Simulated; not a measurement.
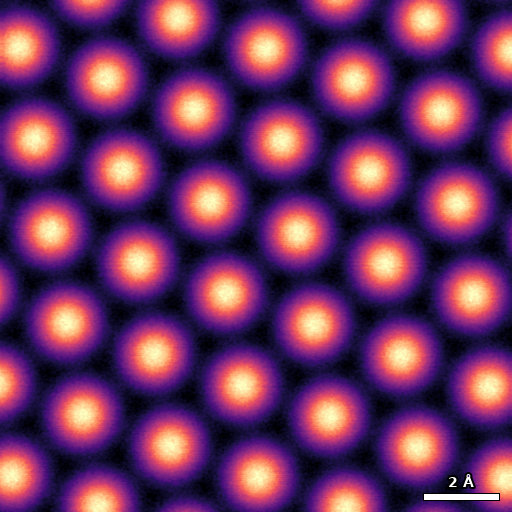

HAADF-like image of Lu (Pm-3m, No. 221) along [111]. Simulation: incoherent imaging, intensity Z^1.7 per atom, probe width 1.30 Å, thin sample. The probe carries 15 % of its weight in a tail 2.5 times as wide. The display is stretched by a gamma of 0.8; percentages refer to the linear signal. Shot noise and a slight drift were added. Structure: the geometry given to an electronic-structure calculation, possibly off equilibrium; the starting structure was generated, so it need not be a known form of this composition.

### What can be read from this image?

The columns repeat on a hexagonal net with a repeat of 2.55 Å (plane group p6mm). All columns are alike (Lu). The shortest distance between visible columns is 2.55 Å in projection. Along the beam the structure repeats every 5.42 Å (by the cell; the image doesn't show it).

The run behind this took 1.4 s of wall time on 2 threads of Intel Xeon Platinum 8559C (Emerald Rapids). The host was shared, so the time is rough. The program was a development build.
